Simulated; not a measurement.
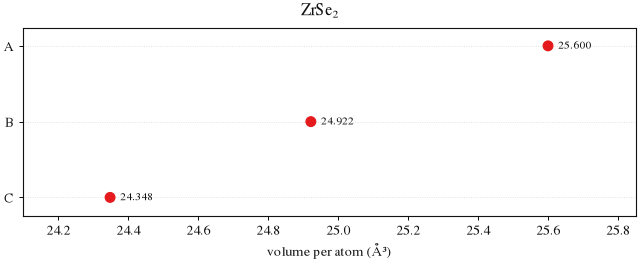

The figure shows the volume per atom by functional for ZrSe₂. The labels are replaced by letters. In alphabetical order the cases are: PBE-D3(BJ); PBE-D4; r2SCAN+rVV10.

How it was computed, with an electronic-structure code: relaxed lattice of one prototype by several density functionals, zero stress, symmetry kept, spin-unpolarised plane waves.

prototype 1T (CdI2) bulk; atoms in cell 3; periodic directions 3.

Question: Which letter stands for which functional?

Answer: A: r2SCAN+rVV10 (25.6 Å³); B: PBE-D4 (24.9 Å³); C: PBE-D3(BJ) (24.3 Å³).

Time and hardware: 3 timed runs behind this (inputs of 3 atoms) needed 7.8 to 38 s of wall time each, on 4 threads of Arm Neoverse V1. The hosts were shared, and the program was a development build.
